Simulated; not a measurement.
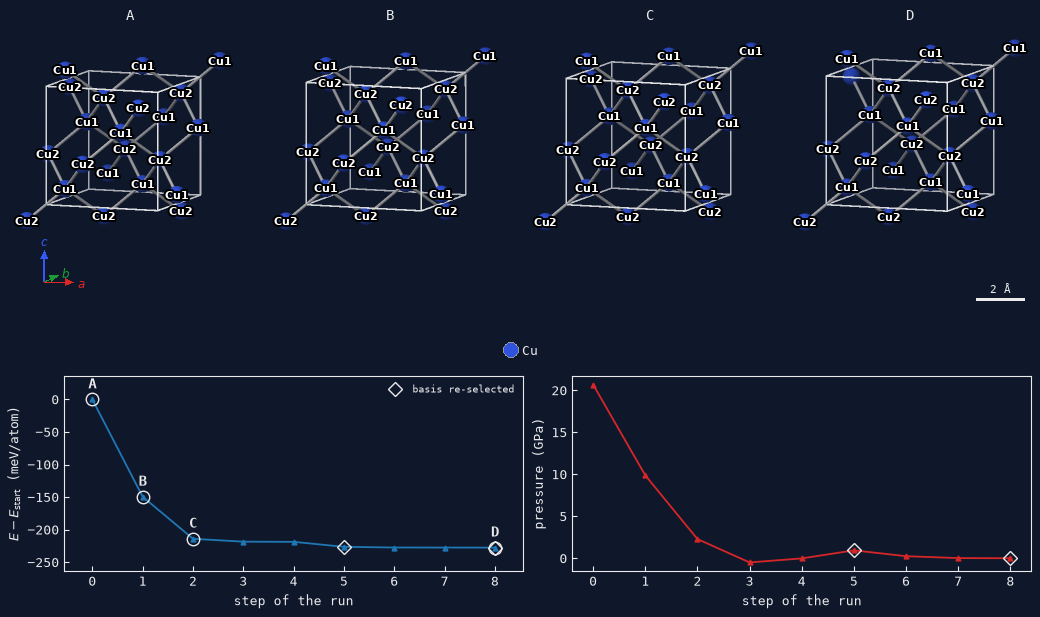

Frames of a relaxation of a crystal of Cu (a generated structure, set up in Fd-3m), marked on the history of the run. Style: ball-and-stick. Shown: the conventional cell (4 times the calculation's cell), slightly off an axis. Lengths and directions refer to the drawn axes.

Phase: diamond.

Computed with an electronic-structure code, DFT, BLYP, plane waves (420 eV) with PAW, scalar-relativistic.

Input
```yaml
crystal:
  lattice:
    - [0.0, 2.5168736955, 2.5168736955]
    - [2.5168736955, 0.0, 2.5168736955]
    - [2.5168736955, 2.5168736955, 0.0]
  atoms:
    - { symbol: Cu, position: [0.125, 0.125, 0.125] }
    - { symbol: Cu, position: [0.875, 0.875, 0.875] }
hamiltonian:
  xc: blyp
  pseudopotentials:
    kind: paw
    paw:
      Cu: "pseudopotentials/Cu.paw"
basis:
  ecutwfc: 420
  fft_grid_basis: typed
kpoints:
  mp_grid: { grid: [11, 11, 11], shift: [0, 0, 0] }
magnetization:
  spin_polarized: false
scf:
  occupations: { method: fermi_dirac, width: 0.1 }
relax:
  max_steps: 60
  f_tol: 0.01
  cell: {}
```

> What happens along the run?

The atoms keep their places relative to the cell (all moves are under 0.005 Å). The drawn cell changes as follows: a = b = c 5.034 → 5.470 Å (+8.7 %); the volume changes by +28.3 %. Some distances before and after: Cu1–Cu2 2.180 → 2.369 Å. The space group stays Fd-3m (No. 227). After 6 accepted moves (8 points after the start) the energy has fallen by 227 meV per atom. All forces vanish by symmetry, so only the cell relaxes. The pressure goes from 20.69 to 0.02 GPa. At 2 points the geometry stayed and the basis and grid were re-selected for the new cell (energy shift of 7.6 meV per atom at most each time). The run took 5.1 s on 2 threads of AMD EPYC 9R45 (Zen 5), on a shared host, peak memory 0.42 GiB. Energy changes below include the shifts from bases selected anew. From step 0 to 1: volume +10.1 %, energy −149 meV per atom. From step 1 to 2: volume +10.2 %, energy −64.5 meV per atom. From step 2 to 8: volume +5.7 %, energy −13.6 meV per atom.

| step | E − E(0), meV/atom | pressure, GPa | volume, Å³/atom | note |
| --- | --- | --- | --- | --- |
| 0 | 0.00 | 20.69 | 15.944 |  |
| 1 | -149.36 | 9.88 | 17.561 |  |
| 2 | -213.89 | 2.30 | 19.351 |  |
| 3 | -218.32 | -0.49 | 20.205 |  |
| 4 | -218.60 | -0.01 | 20.051 |  |
| 5 | -226.25 | 0.95 | 20.051 | same geometry, new basis |
| 6 | -227.29 | 0.26 | 20.355 |  |
| 7 | -227.35 | 0.03 | 20.461 |  |
| 8 | -227.46 | 0.02 | 20.461 | same geometry, new basis |
